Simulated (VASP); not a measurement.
**Energy of LiF along a strain of the cell**

System: LiF (R-3m, 2 atoms in the cell).
Method: DFT, r2SCAN, plane waves, PAW (VASP 6.6.1).

The 6 runs differ only in the geometry, by a strain of the cell at fixed fractional positions. Against run 4, the strain is εxx = η, εxy = −0.88 η, εxz = −0.88 η, εyy = η, εyz = −0.88 η and εzz = η. The structure was built on a prototype by a generator. The geometry comes from this level: r2SCAN (a point of a series of strains).

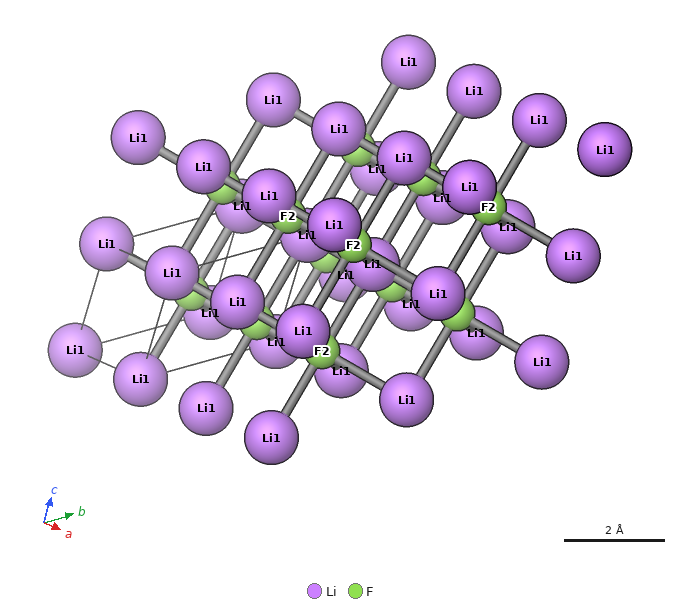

Figure 1. The structure of run 4 (ball-and-stick view of the cell of the calculation, repeated 3 × 2 × 2, seen slightly off an axis; atoms are numbered from 1 in the order of the input). An atom can appear more than once, as a periodic image.

### INCAR of run 4
```
ENCUT = 520.000000
SIGMA = 0.010000
EDIFF = 1.00e-07
ALGO = Normal
METAGGA = R2SCAN
PREC = Accurate
IBRION = -1
ISIF = 2
ISMEAR = 0
NBANDS = 12
NELM = 120
NSW = 0
LASPH = .TRUE.
LCHARG = .FALSE.
LWAVE = .FALSE.
LREAL = .FALSE.
```

### KPOINTS of run 4
```
KPOINTS created by Atomic Simulation Environment
0
Gamma
10 10 10
0 0 0
```

### KPOINTS_OPT of run 4
```
special points
6
Reciprocal
0.0000000000 0.0000000000 0.0000000000 1
0.5000000000 0.0000000000 0.5000000000 1
0.6250000000 0.2500000000 0.6250000000 1
0.3750000000 0.3750000000 0.7500000000 1
0.5000000000 0.5000000000 0.5000000000 1
0.5000000000 0.2500000000 0.7500000000 1
```

### POSCAR of run 4
```
Li F
 1.0000000000000000
    -0.0368410052000000    1.9979281671000000    1.9979281671000000
     1.9979281671000000   -0.0368410052000000    1.9979281671000000
     1.9979281671000000    1.9979281671000000   -0.0368410052000000
 Li  F
   1   1
Cartesian
  0.0000000000000000  0.0000000000000000  0.0000000000000000
  1.9795076645000000  1.9795076645000000  1.9795076645000000
```

Command:
```bash
mpirun -np 1 vasp_std
```

Lattice vectors (Å) and fractional positions of run 4:
```
  -0.036841    1.997928    1.997928
   1.997928   -0.036841    1.997928
   1.997928    1.997928   -0.036841
Li  0.000000  0.000000  0.000000
F   0.500000  0.500000  0.500000
```

Run 5 differs from it as follows:
```diff
-    -0.0368410052000000    1.9979281671000000    1.9979281671000000
-     1.9979281671000000   -0.0368410052000000    1.9979281671000000
-     1.9979281671000000    1.9979281671000000   -0.0368410052000000
+    -0.0554579359000000    1.9992599537000000    1.9992599537000000
+     1.9992599537000000   -0.0554579359000000    1.9992599537000000
+     1.9992599537000000    1.9992599537000000   -0.0554579359000000
-  1.9795076645000000  1.9795076645000000  1.9795076645000000
+  1.9715309857499994  1.9715309857499994  1.9715309857499996
```

### Results, with one run withheld

```tsv
run	strain parameter η (%)	free energy per atom, from the lowest run given (meV)	pressure (GPa)
1	−3.1337	16.47	5.28
2	−1.0438	0.00	−0.76
3	−0.5204	1.15	−1.99
4	0.0000	3.97	−3.15
5	0.5234	?	?
6	1.0473	14.82	−5.19
```

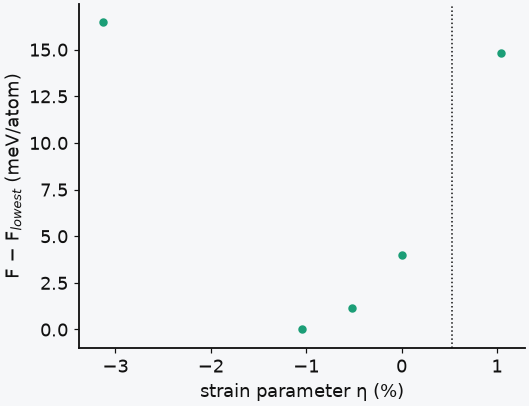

Figure 2. Free energy per atom of the runs given; the dotted line marks run 5.

Estimate the energy of run 5 from the others.

A cubic polynomial in the coordinate, fitted to the 5 runs given, misses them by at most 0.05 meV per atom. With x = η + 0.7301, it reads F = 0.44329 + 2.4377 x + 3.4375 x² − 0.14589 x³ (meV per atom). At run 5 it gives 8.61 meV per atom, and the run itself gives 8.69. The fit has its minimum at η = −1.0770 %.

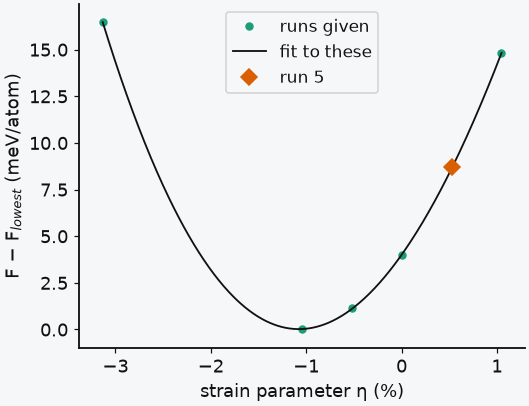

Figure 3. The fit and the withheld run.

### OSZICAR and lines of OUTCAR (run 5)
```
N       E                     dE             d eps       ncg     rms          rms(c)
DAV:   1     0.282693499398E+02    0.28269E+02   -0.54060E+03  2880   0.858E+02
DAV:   2    -0.138195500584E+02   -0.42089E+02   -0.41166E+02  3364   0.194E+02
DAV:   3    -0.149510176002E+02   -0.11315E+01   -0.11288E+01  3760   0.279E+01
DAV:   4    -0.149626574701E+02   -0.11640E-01   -0.11639E-01  3276   0.295E+00
DAV:   5    -0.149627966444E+02   -0.13917E-03   -0.13917E-03  3864   0.239E-01    0.389E+00
DAV:   6    -0.118840034889E+02    0.30788E+01   -0.70477E-01  2876   0.606E+00    0.151E+00
DAV:   7    -0.118858069223E+02   -0.18034E-02   -0.46464E-01  3344   0.475E+00    0.120E+00
[...]
DAV:  16    -0.118857824553E+02    0.66232E-07   -0.15794E-09  1516   0.377E-04
   1 F= -.11885782E+02 E0= -.11885782E+02  d E =0.000000E+00
       N       E                     dE             ncg
DAV:   1     0.811077793602E+03   -0.30776E+04      144
DAV:   2     0.536462124843E+03   -0.27462E+03      192
DAV:   3     0.528575704468E+03   -0.78864E+01      204
DAV:   4     0.528502318666E+03   -0.73386E-01      160
DAV:   5     0.528500119222E+03   -0.21994E-02      204
DAV:   6     0.528500111529E+03   -0.76933E-05      176
DAV:   7     0.528500111433E+03   -0.96214E-07      212
[... from OUTCAR:]
   NELECT =      10.0000    total number of electrons
 E-fermi :  -1.3995
  free  energy   TOTEN  =       -11.8857824553 eV
  energy  without entropy=      -11.8857824553  energy(sigma->0) =      -11.88578246
```

Timing: 6 timed runs behind this (r2SCAN single point; inputs of 2 atoms) took 29 to 61 s of wall time each (median 56 s), on one MPI rank of Intel Xeon Platinum 8488C. The hosts were shared with other jobs.
